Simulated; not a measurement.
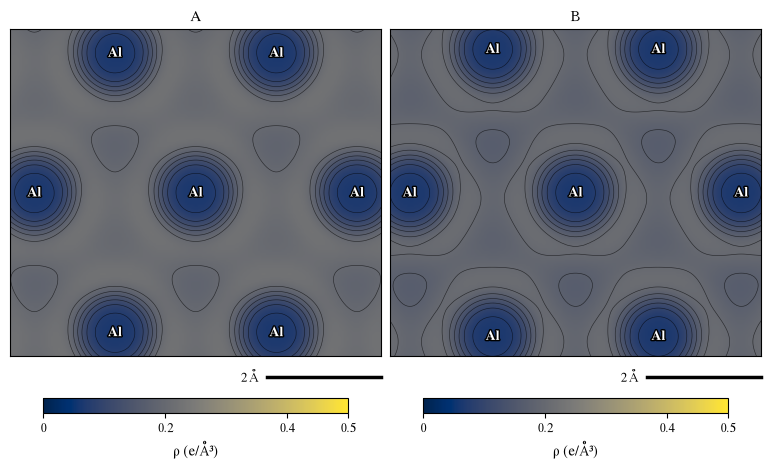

Al. The valence pseudo-density of two cells that differ in size, on the (001) plane of each (indices in the axes of the calculation cell), at one length scale and on one colour scale; one has 16.1 and the other 17.5 Å³ an atom.

All numbers below come from DFT, revPBE, plane waves (420 eV) with PAW, scalar-relativistic.

In a PAW calculation such maps are meaningful between the atoms, not at the nuclei.

The larger cell:

```yaml
crystal:
  lattice:
    - [2.89694, 0.00000, 0.00000]
    - [-1.44847, 2.50882, 0.00000]
    - [0.00000, 0.00000, 9.61404]
  atoms:
    - { symbol: Al, position: [0.00000, 0.00000, 0.00000] }
    - { symbol: Al, position: [0.00000, 0.00000, 0.50000] }
    - { symbol: Al, position: [0.33333, 0.66667, 0.25000] }
    - { symbol: Al, position: [0.66667, 0.33333, 0.75000] }
```

The smaller cell: a = 2.821 Å, b = 2.821 Å, c = 9.361 Å, α = 90.00°, β = 90.00°, γ = 120.00°.

Question: Which panel shows the smaller cell, and what does the compression change?

Answer: Panel A is the smaller cell, by 8 % in volume. From the larger cell to the smaller, the shortest Al–Al contact goes from 2.90 to 2.82 Å, and the density at its midpoint from 0.19 to 0.21 e/Å³; the pressure goes from −2.7 to 3.4 GPa.

Timing: of two timed runs behind this (revPBE equation of state; inputs of 4 atoms), the shorter took 2.7 s of wall time and the longer 2.9 s, on 2 threads of Arm Neoverse V1. Launch command: `dft run input.yaml --threads 2 --pin off --max-ram 5120MiB --backend cpu --events-out ev --progress --plain --runs-dir out`. The hosts were shared with other jobs. The program was a development build.
